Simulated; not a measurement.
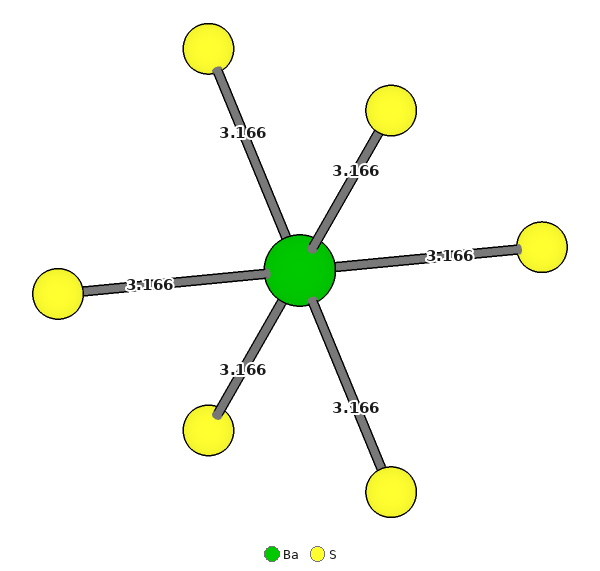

The surroundings of site Ba1 (at 0.875, 0.250, 0.251) in BaS, with bond lengths in Å.

The cell is taken from coordinates from a relaxation with DFT, PBEsol, plane waves, PAW.

```
Ba S
1.0
    12.66451    0.00000    0.00000
     0.00000    4.47572    0.00000
     0.00000    0.00000    4.47914
Ba S
4 4
Direct
  0.87500 0.25000 0.25094
  0.12500 0.75000 0.74906
  0.62500 0.75000 0.75094
  0.37500 0.25000 0.24906
  0.62500 0.25000 0.25104
  0.37500 0.75000 0.74896
  0.87500 0.75000 0.75104
  0.12500 0.25000 0.24896
```

Bond valence s = exp((R0 − d)/b), R0 fitted to published crystal structures with b = 0.37 Å; R0 in Å: Ba2+–S 2.758.

### Calculate the bond-valence sum of Ba1 from the bonds drawn.

6 × 0.332 = 1.99 v.u., against a formal valence of 2: a close match.

### And over the whole structure?

```tsv
site	x, y, z	formal valence	bond-valence sum	difference
Ba1	0.875, 0.250, 0.251	+2	1.99	-0.01
S1	0.625, 0.250, 0.251	−2	1.99	-0.01
```

These sums include all anions within 5 Å. The global instability index (root mean square of the differences over all atoms) is 0.01 v.u.: little strain.

Run time: the PBEsol relaxation behind this (8 atoms in its input) took 55 s on 2 threads of AMD EPYC 7R13 (Zen 3), with a peak memory of 0.85 GiB. The command was `dft run input.yaml --threads 2 --pin off --max-ram 20275MiB --backend cpu --events-out ev --progress --plain --runs-dir out`. The host was shared with other jobs. The program was a development build.
